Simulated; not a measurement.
**Mending a single-point calculation on WSi2**

System: WSi2 (P6/mmm, 3 atoms in the cell).
Method of run 1: DFT, PBE, plane waves, norm-conserving potentials.

Text and figures count atoms from 1; the logs count them from 0 in places.

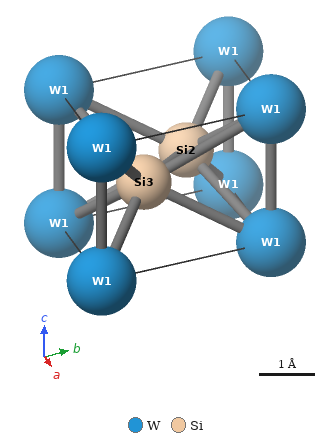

The structure (ball-and-stick view of the cell of the calculation, seen slightly off an axis; atoms are numbered from 1 in the order of the input). Near neighbours in the crystal (not all of them lie inside the picture): W has 12 Si at 2.70 Å and 2 W at 2.54 Å; Si has 5 Si at 2.38 to 2.54 Å and 6 W at 2.70 Å.

**Input file, run 1**
```yaml
crystal:
  lattices:
    - [4.1244203477, 0.0, 0.0]
    - [-2.0622101738, 3.571852797, 0.0]
    - [0.0, 0.0, 2.5363371726]
  atoms:
    - { symbol: W, position: [0.0, 0.0, 0.0] }
    - { symbol: Si, position: [0.3333333333, 0.6666666667, 0.5] }
    - { symbol: Si, position: [0.6666666667, 0.3333333333, 0.5] }
kpoints:
  mp_grid: { grid: [10, 10, 8] }
scf:
  occupations: { method: fermi_dirac, width: 0.1 }
  max_iter: 80
hamiltonian:
  xc: pbe
  pseudopotentials: { kind: nc }
output:
  forces: true
  stress: true
  eigenvalues: true
```

Command:
```bash
dft run input.yaml --threads 1 --pin off --max-ram 3072MiB --backend cpu --events-out ev --progress --plain --runs-dir out
```

Hardware: 1 thread of Intel Xeon (Granite Rapids), 64 GiB of memory available, shared host.

**Output (run 1)**
```
Error: YAML parse error: error: line 2 column 3: unknown field `lattices`, expected one of checkpoint, saddle_side, structure_sha256, lattice, periodic, space_group, setting, atoms, reduce_to_primitive, conventional_axes, supercell, defects, symmetry, host
 --> <input>:2:3
  |
1 | crystal:
2 |   lattices:
  |   ^ unknown field `lattices`, expected one of checkpoint, saddle_side, structure_sha256, lattice, periodic, space_group, setting, atoms, reduce_to_primitive, conventional_axes, supercell, defects, symmetry, host
3 |     - [4.1244203477, 0.0, 0.0]
4 |     - [-2.0622101738, 3.571852797, 0.0]
  |
```

### What should be changed in this input?

A setting was made wrong on purpose: a misspelt key (`crystal.lattice`). The program refused the input: “YAML parse error: error: line 2 column 3: unknown field `lattices`, expected one of checkpoint, saddle_side, structure_sha256, lattice, periodic, space_group, setting, atoms, reduce_to_primitive, conventional_axes, supercell, defects, symmetry, host --> <input>:2:3 | 1 | crystal: 2 | lattices: | ^ unknown field …”

A run of the same system that converges differs from this input as follows (lines with − go, lines with + come):
```diff
-  lattices:
+  lattice:
-  max_iter: 80
```

**Output, shortened to warnings, some set-up lines, iterations and results (run 2)**
```
Basis set: ecut = 1006.821291 eV, 2737 PW (Γ), exchange–correlation on 90×90×54 points (8 copies of the dense FFT grid, shifted against one another)
Symmetry: 24 space group operations
k-points: 70 of 800
Initial density: superposition of atomic densities (chi_scale 0.1, normalization cell, long waves kept (reshape's long-wave potential 0.00 eV rms))
[...]
SCF iter   1: F=—  HF=-2293.197024 eV  |F-HF|=—  |Δ(HF+E_count)|=         —  Δρ=5.41e-2  dr2=1.29e0  ethr=3.10e-3  ⟨swp⟩=5.8  Hψ=6043  notcnv=0
SCF iter   2: F=—  HF=-2292.905597 eV  |F-HF|=—  |Δ(HF+E_count)|=   2.91e-1  Δρ=2.50e-2  dr2=1.76e-1  ethr=3.10e-3  ⟨swp⟩=2.5  Hψ=2187  notcnv=0
SCF iter   3: F=—  HF=-2292.872315 eV  |F-HF|=—  |Δ(HF+E_count)|=   3.33e-2  Δρ=1.15e-2  dr2=1.03e-1  ethr=7.99e-4  ⟨swp⟩=2.9  Hψ=1962  notcnv=0
SCF iter   4: F=—  HF=-2292.850961 eV  |F-HF|=—  |Δ(HF+E_count)|=   2.14e-2  Δρ=1.92e-3  dr2=4.91e-4  ethr=4.68e-4  ⟨swp⟩=2.0  Hψ=1604  notcnv=0
SCF iter   5: F=—  HF=-2292.850968 eV  |F-HF|=—  |Δ(HF+E_count)|=   6.88e-6  Δρ=2.93e-4  dr2=1.81e-5  ethr=2.23e-6  ⟨swp⟩=2.2  Hψ=2002  notcnv=0
SCF iter   6: F=—  HF=-2292.850970 eV  |F-HF|=—  |Δ(HF+E_count)|=   1.41e-6  Δρ=5.61e-5  dr2=2.31e-7  ethr=8.24e-8  ⟨swp⟩=2.5  Hψ=1754  notcnv=0
SCF iter   7: F=-2292.850970 eV  HF=-2292.850970 eV  |F-HF|=1.90e-10  |Δ(HF+E_count)|=   9.39e-8  Δρ=5.09e-6  dr2=2.20e-9  ethr=4.55e-10  ⟨swp⟩=6.9  Hψ=5868  notcnv=0
SCF 1 converged in 7 iterations: F = -2292.850970 eV  dr2 = 2.20e-9
SCF converged after 7 iterations
Free energy (F): -2292.850970 eV
Harris-Foulkes:  -2292.850970 eV  (|F-HF|=1.90e-10)
Internal energy: -2292.796630 eV  (E = F + TS)
E sigma→0 (E₀):  -2292.823800 eV
Entropy (-TS):   -0.054340 eV (-18.113 meV/atom)
Fermi energy:    18.716025 eV
--- Per-component energies (eV) ---
  E_band       = -48.873905
  E_kinetic    = 657.486916
  E_local      = -1437.133433  (includes V_loc(G=0)·N_el)
  E_nonlocal   = 384.027737
  E_hartree    = 378.094848
  E_xc         = -543.341402
  E_vxc        = -409.445915  (∫ρ·V_xc dr)
  E_ewald      = -1731.931296
  E_smearing   = -0.054340  (= −TS)
  E_closure    = -0.000000  (closes the sum)
  Σ components = -2292.850970   (vs F -2292.850970, Δ=0.00e0)
--- Forces (eV/Å), atoms counted from 1 ---
  atom   1  W      0.00000000     0.00000000     0.00000000
  atom   2  Si    -0.00000000     0.00000000     0.00000000
  atom   3  Si     0.00000000    -0.00000000     0.00000000
  max |Σ_I F_I| component: 1.85e-17 eV/Å
--- Stress (GPa, compression-positive) ---
       29.660722      -0.000000       0.000000
       -0.000000      29.660722       0.000000
        0.000000       0.000000      29.570875
  P = ⅓ Tr σ = 29.6308 GPa (296.308 kbar)
```

**The two runs side by side**

| quantity | run 1 | run 2 |
| --- | --- | --- |
| outcome | refused | converged |
| free energy per atom (eV) | – | −764.2837 |
| pressure (GPa) | – | 29.63 |
| volume per atom (Å³) | – | 12.45 |
| largest force (eV/Å) | – | 0.000 |
| SCF iterations | – | 7 |
| irreducible k-points | – | 70 |
| plane waves at Γ | – | 2737 |

Notes on run 2: Spin–orbit coupling is left out, which matters for W. The cell is under a pressure of 30 GPa at this level, so it is not at its equilibrium volume.
